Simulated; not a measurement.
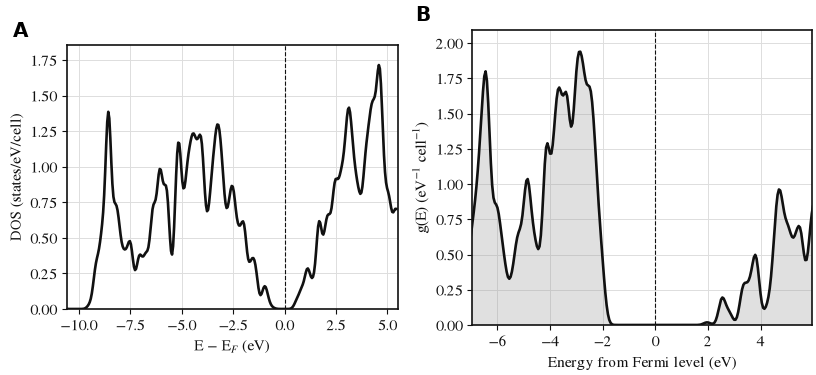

Two computed total densities of states (energies from the Fermi level, put mid-gap where there is a gap; curves built from the levels of the k mesh are broadened by Gaussians of 0.3 to 0.4 eV).

> Match each plot to its system.
1. AlN, space group I-4m2 (No. 119), 2 atoms in the cell, zincblende type, uniaxial (z) strain +1.0%; r2SCAN, the program
2. BP, space group R3m, 2 atoms in the cell, zincblende type, epitaxial (111) strain +2.0%; PBE, the program

A is 2 (BP: gap 1.2 eV, 2 atoms in the cell); B is 1 (AlN: gap 3.9 eV, 2 atoms in the cell).

Of two timed runs behind this (inputs of 2 atoms), the shorter needed 1.7 s of wall time and the longer 2.5 s, on 2 threads of AMD EPYC 7R13 (Zen 3). The hosts were shared, so the times are rough. The program was a development build.
